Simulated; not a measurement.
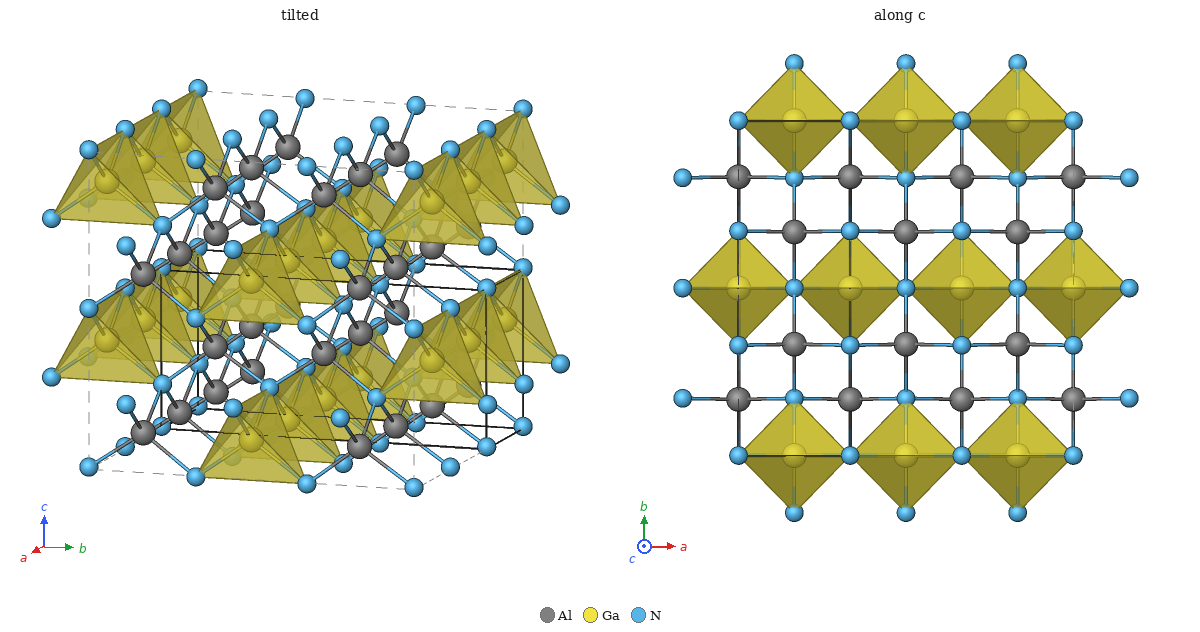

We look at a polyhedral model of the crystal slightly off an axis and along the c axis. One conventional unit cell is drawn solid; the view covers 3×1×2 cells. Some neighbours outside the box are added.

Al2GaN3, space group Imm2 (No. 44), a = 3.12 Å, b = 9.35 Å, c = 4.40 Å, α = 90.00°, β = 90.00°, γ = 90.00°.

Run with DFT, r2SCAN+rVV10, plane waves, PAW and these settings: 500 eV cutoff, k-points about 0.21 Å⁻¹ apart, Fermi-Dirac smearing of 0.03 eV, no spin polarisation.

Q: Is it conducting or gapped at this level?

A: An insulator at this level, with a gap of 3.82 eV, direct.

Q: What is the pressure at this volume?

A: The computed pressure is 0.0 GPa, close to zero.

Source of the structure: a structure type filled with these elements by a generator (whether the compound takes this form wasn't checked). Earlier steps of the study may have refined or changed the cell and positions. The program was used for an electronic-structure calculation on it.

The r2SCAN+rVV10 single point behind this (6 atoms in its input) took 60 s on 2 threads of Arm Neoverse V2, with a peak memory of 0.79 GiB. The host was shared with other jobs. The program was a development build.
